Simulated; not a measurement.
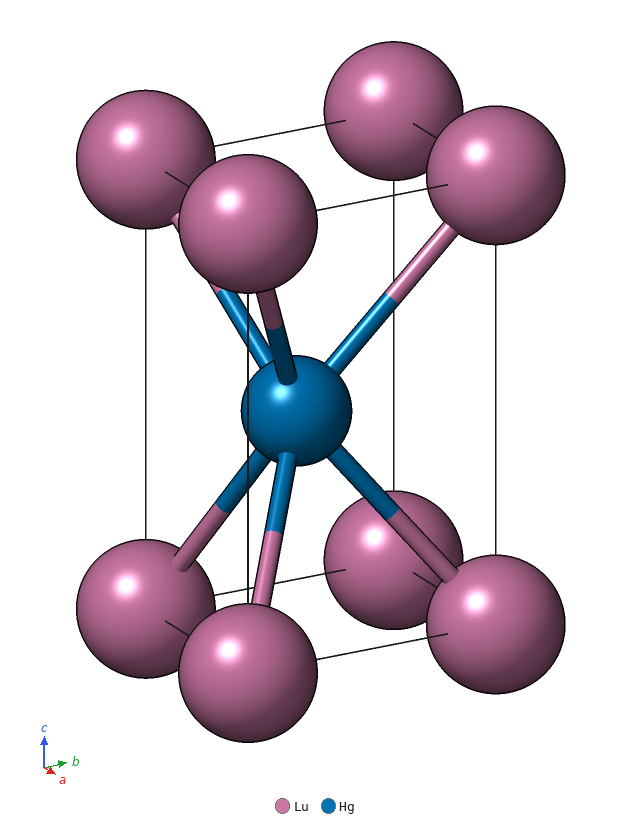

Ball-and-stick drawing of the structure, looking slightly off an axis. The frame is the conventional unit cell; atoms at its boundary are shown with their periodic copies. Cell: a = 3.63 Å, b = 3.63 Å, c = 4.61 Å, α = 90.00°, β = 90.00°, γ = 120.00°.

Starting structure: a structure type filled with these elements by a generator (whether the compound takes this form wasn't checked). Earlier steps of the study, as a rule a relaxation of our own, may have changed the cell and positions, so they can lie some per cent off the listed ones. It went into a calculation with the program.

**Notes on the structure:**

Formula: LuHg. It is primitive hexagonal, space group P-6m2 (No. 187). The prototype is tungsten carbide (WC) type. Cell content 1 Lu, 1 Hg; Z = 1. The Lu atoms are each bonded to six Hg in a distorted trigonal prismatic arrangement at about 3.1 Å. Hg bonds to six Lu in a distorted trigonal prismatic arrangement at about 3.1 Å. The bonds build a three-dimensional framework.

Results below were computed with DFT PBE, scalar-relativistic, plane waves, PAW; the settings were a kinetic-energy cutoff of 420 eV, an 18×18×10 mesh of k-points, Gaussian smearing of 0.1 eV, no spin polarisation.

**Is it conducting or gapped at this level?**

A metal: bands cross the Fermi level.

**State the Bader charges by element.**

Lu +1.26 e; Hg -1.26 e.

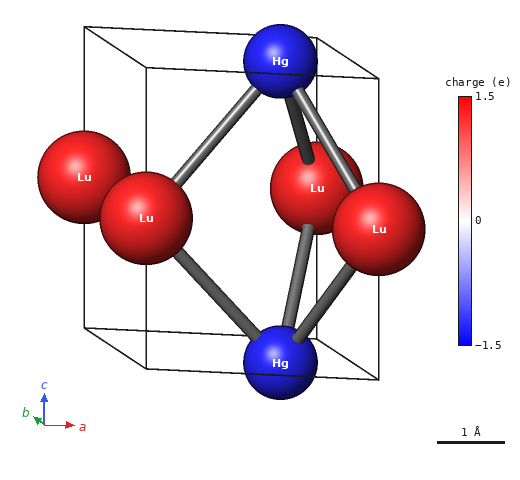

The atoms coloured by those charges. The run's cell of 2 atoms is drawn, so axes and origin can differ from the first picture.

**Can this geometry be taken as optimised?**

Yes. All forces vanish to within 0.01 eV/Å. The pressure is 0.0 GPa, close to zero.

Run time: the PBE single point behind this (2 atoms in its input) took 2.8 min (wall time) on one thread of Intel Xeon at 2.5 GHz (Skylake/Cascade Lake), with a peak memory of 0.65 GiB. Launch command: `dft run input.yaml --threads 1 --pin off --max-ram 2560MiB --backend cpu --events-out ev --progress --plain --runs-dir out`. The host was shared, so the time is rough. The program was a development build.
